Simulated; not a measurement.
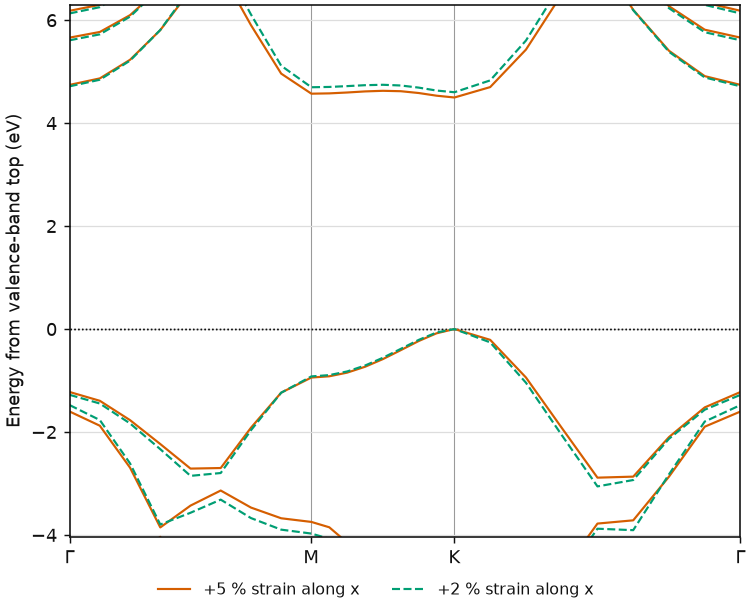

Band structures of BN (slab), 2 atoms in the cell, in two conditions, on a common k axis. Each is counted from its own valence-band top. Computed with an electronic-structure code: DFT PBE+D3(BJ), scalar-relativistic, plane waves, PAW, no spin polarisation.

Question: What does the change do to the gap?

Answer: With +5 % strain along x the gap along the path is 4.50 eV, direct; with +2 % strain along x the gap along the path is 4.60 eV, direct. The change is 0.10 eV from the first to the second.

The top valence band spans 2.9 eV in the first set and 3.1 eV in the second.

Of two timed runs behind this (PBE+D3(BJ) relaxation; inputs of 2 atoms), the shorter needed 13 s of wall time and the longer 14 s, on one thread (processor not recorded). The program was a development build.
